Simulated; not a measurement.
## Electronic structure of Li₂TaO₂ in real space

```
Li Ta O
1.0
     4.08840    0.00000    0.00000
     0.00000    4.08840    0.00000
     0.00000    0.00000    3.77731
Li Ta O
2 1 2
Direct
  0.50000 0.00000 0.00000
  0.00000 0.50000 0.00000
  0.50000 0.50000 0.50000
  0.50000 0.00000 0.50000
  0.00000 0.50000 0.50000
```

Space group P4/mmm; a structure generated by program, which may or may not match a known phase; computed without spin polarisation.

Level of theory: DFT PBE, scalar-relativistic, plane waves, PAW.

Core electrons are frozen (PAW), and the valence fields are smoothed inside the atomic spheres.

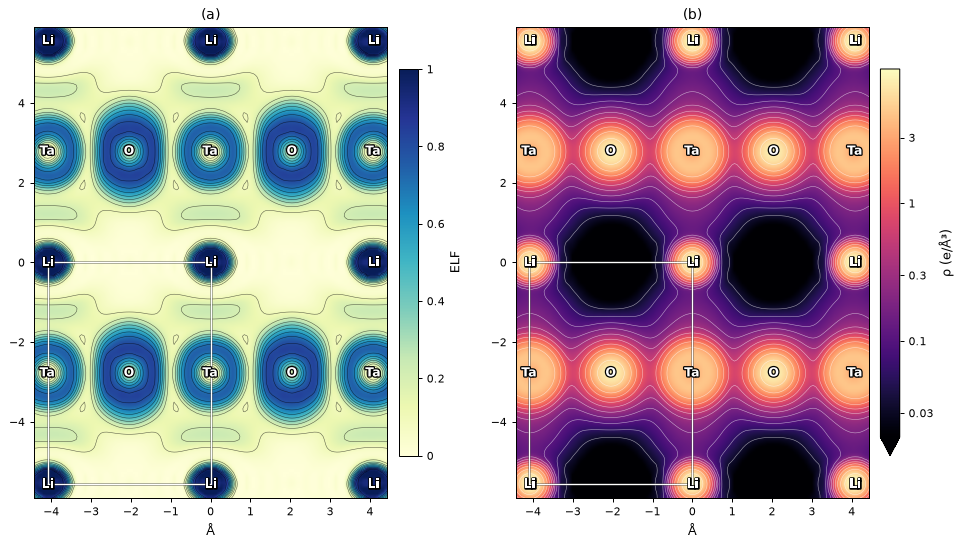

Figure 1. (a) electron localisation function; (b) valence charge density (pseudo) on the (101) plane of the conventional cell.

### Read the bonding off the picture.

- The plane passes through Li, Ta and O nuclei.
- Ta–O (2.04 Å): ρ at the midpoint is about 0.74 e/Å³; the ELF peaks at about 0.80 in the valence shell of O, 0.6 Å from its nucleus, and drops to about 0.15 between the two atoms (no shared electron pair shows on this line).
- Between the atoms the lowest density in this plane is 0.007 e/Å³.
- The features right at Li and Ta lie inside the PAW spheres, where the map follows smoothed inner orbitals and isn't to be read closely.

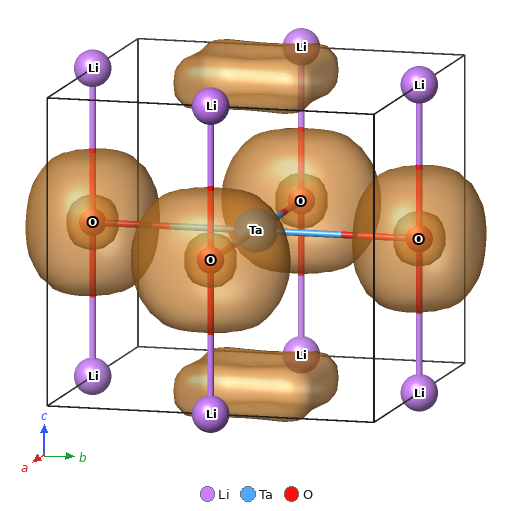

Figure 2. Isosurface of the electron localisation function at 0.65 (orange), seen slightly off an axis. Only the valence region is drawn (cores and ρ < 0.01 e/Å³ removed). Sticks mark near contacts.

### Identify the bonds, lone pairs and shells in this picture.

At this value the surface marks out two regions wrapped around O (the valence shell of each) and one pocket between the atoms, centred on no nucleus (multi-centre or interstitial), counted in one cell of 5 atoms. Any copies at cell faces, edges or corners count once. Along the contacts the grid gives the following. Li–O (1.89 Å): the ELF peaks at about 0.80 in the valence shell of O, 0.7 Å from its nucleus, and is about 0.50 at the midpoint.

### Does the calculation make it a metal, or give it a gap?

It has no gap at the Fermi level in this calculation; for some compounds with open d or f shells that is a failure of the functional, or of the magnetic order tried, and not a property.

Time and hardware: the PBE cell relaxation behind this (5 atoms in its input) took 44 s on one thread of Arm Neoverse V2, with a peak memory of 0.44 GiB. The command was `dft run input.yaml --threads 1 --pin off --max-ram 2560MiB --backend cpu --events-out ev --progress --plain --runs-dir out`. The host was shared, and the program was a development build.
